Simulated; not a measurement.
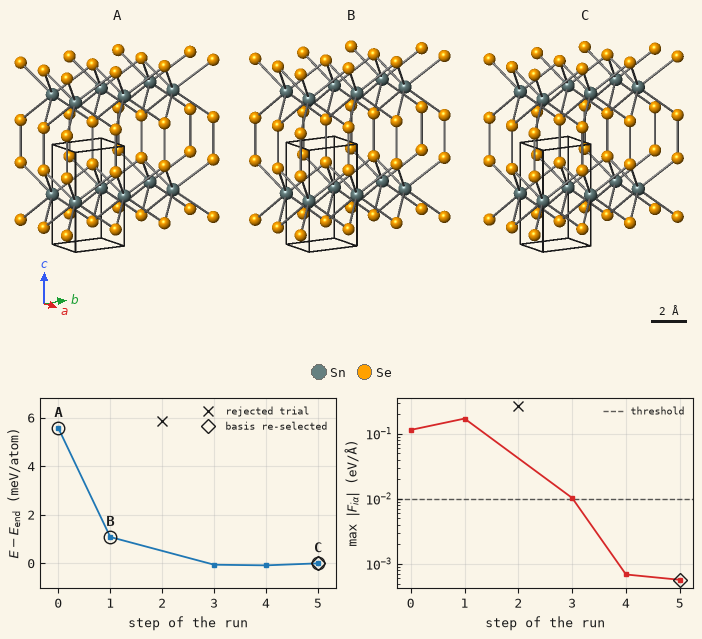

Frames of a relaxation of solid SnSe$_{2}$ (a generated structure, set up in P-6m2), marked on the history of the run. A ball-and-stick model of the cell of the calculation, repeated 1 × 2 × 2 with one cell outlined, seen slightly off an axis.

Level of theory: DFT PBE+D3(BJ), scalar-relativistic, plane waves, PAW.

The input:
```yaml
crystal:
  lattice:
    - [4.208386964, 0.0, 0.0]
    - [-2.104193482, 3.6445700198, 0.0]
    - [0.0, 0.0, 5.7612490829]
  atoms:
    - { symbol: Sn, position: [0.0, 0.0, 0.5] }
    - { symbol: Se, position: [0.3333333333, 0.6666666667, 0.2130465206] }
    - { symbol: Se, position: [0.3333333333, 0.6666666667, 0.7869534794] }
basis:
  ecutwfc: 420
kpoints:
  mp_grid: { grid: [12, 12, 6] }
hamiltonian:
  xc: pbe
  dispersion: d3bj
scf:
  occupations: { method: gaussian, width: 0.02 }
output:
  forces: true
  stress: true
  eigenvalues: true
relax:
  adjacent_minimum: "off"
  f_tol: 0.01
  max_steps: 80
  cell: { stress_tol: 0.05 }
```

Run as
```bash
dft run input.yaml --threads 1 --pin off --max-ram 2048MiB --backend cpu --events-out ev --progress --plain --runs-dir out
```

Question: Describe the path.

Answer: The largest moves relative to the cell, 0.005 Å, are those of Se2 and Se3. Se3 goes along +c. Sn stays in place. The volume changes by −2.7 %, with a = b 4.208 → 4.113 Å (−2.3 %), c 5.761 → 5.869 Å (+1.9 %). Near-neighbour distances that change, for instance: Se2–Se3 2.455 → 2.490 Å, Sn1–Se2 2.939 → 2.914 Å. Among the angles between lasting bonds that change: Se2–Sn1–Se3 68.5° → 70.9°. The space group stays P-6m2 (No. 187). The energy falls by 5.6 meV per atom in 3 accepted moves (5 points after the start). The largest force component goes from 0.11 to 0.00057 eV/Å. Pressure: −0.09 GPa at the start and 0.01 GPa at the end. The line search rejected the trial step at point 2 of the run, counted from 0. The SCF was repeated once at an unchanged geometry on a basis and grid sized afresh for the cell, which shifted the energy by 0.1 meV per atom at most. Energy changes below include the shifts from bases selected anew. From step 0 to 1: Se atoms move most (0.02 Å), volume −1.6 %, energy −4.5 meV per atom. From step 1 to 5: volume −1.2 %, energy −1.1 meV per atom.

| step | E − E(0), meV/atom | largest force component, eV/Å | pressure, GPa | volume, Å³/atom | note |
| --- | --- | --- | --- | --- | --- |
| 0 | 0.00 | 0.1145 | -0.09 | 29.455 |  |
| 1 | -4.49 | 0.1710 | -0.45 | 28.995 |  |
| 2 | 0.30 | 0.2629 | 1.66 | 27.654 | rejected |
| 3 | -5.63 | 0.0103 | -0.09 | 28.731 |  |
| 4 | -5.66 | 0.0007 | 0.01 | 28.661 |  |
| 5 | -5.57 | 0.0006 | 0.01 | 28.661 | same geometry, new basis |

Time and hardware: the PBE+D3(BJ) cell relaxation behind this (3 atoms in its input) needed 1.7 min of wall time on one thread of Intel Xeon Platinum 8259CL (Skylake/Cascade Lake), with a peak memory of 0.51 GiB. The host was shared with other jobs. The program was a development build.
